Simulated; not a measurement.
Input of the run:

```
crystal:
  lattice:
    - [2.5326577, -4.0725109, 0.0]
    - [2.5326577, 4.0725109, 0.0]
    - [-1.8525601, 0.0, 4.5006431]
  atoms:
    - { symbol: Al, position: [0.09173, 0.90827, 0.25] }
    - { symbol: Al, position: [0.90827, 0.09173, 0.75] }
    - { symbol: Al, position: [0.268448, 0.731552, 0.75] }
    - { symbol: Al, position: [0.731552, 0.268448, 0.25] }
    - { symbol: O, position: [0.303164, 0.112742, 0.007322] }
    - { symbol: O, position: [0.696836, 0.887258, 0.992678] }
    - { symbol: O, position: [0.887258, 0.696836, 0.492678] }
    - { symbol: O, position: [0.0, 0.5, 0.0] }
    - { symbol: O, position: [0.112742, 0.303164, 0.507322] }
    - { symbol: O, position: [0.5, 0.0, 0.5] }
basis:
  ecutwfc: 420
kpoints:
  mp_grid: { grid: [6, 6, 6] }
  band_path:
    path:
      - [[0.0, 0.0, 0.0], [-0.5, 0.5, 0.0], [-0.5, 0.5, 0.5], [0.0, 0.0, 0.5], [0.0, 0.0, 0.0]]
      - [[-0.5, 0.0, 0.5], [0.0, 0.0, 0.0], [-0.5, 0.0, 0.0]]
    npoints: 14
hamiltonian:
  xc: pbe
scf:
  occupations: { method: gaussian, width: 0.02 }
  n_extra_bands: 25
output:
  forces: true
  stress: true
  eigenvalues: true
  populations: true
  dos: { projected: true, de: 0.02, nscf_kmesh: { grid: [9, 9, 9] } }
  bader: true
  write_density: true
  write_potential: true
  elf: true
  volumetric_format: npy
```

Run as:
```bash
dft run input.yaml --threads 4 --pin off --max-ram 8192MiB --backend cpu --events-out ev --progress --plain --runs-dir out
```

What will the band structure look like? The path is Γ–Y–M–A–Γ|L2–Γ–V2.

An insulator. The gap along this path is 4.80 eV, from the valence-band top at Y to the conduction-band bottom at Γ; the smallest direct gap, at Γ, is only slightly larger at 4.85 eV. The top valence level at Y is a single band, not degenerate (spin aside). The top valence band spans 1.0 eV and the lowest conduction band 3.7 eV. The direct gaps are 8.01 eV at A, 7.19 eV at Y and 4.85 eV at Γ.

The structure is an invented one, so it need not be a known or stable phase.

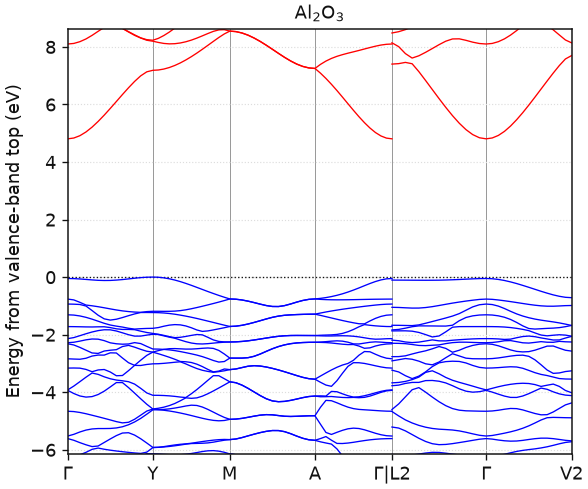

Band structure. Energies are counted from the top of the valence band.

The PBE single point behind this (10 atoms in its input) took 38 s of wall time on 4 threads of Arm Neoverse V2, with a peak memory of 0.75 GiB. The host was shared with other jobs. The program was a development build.
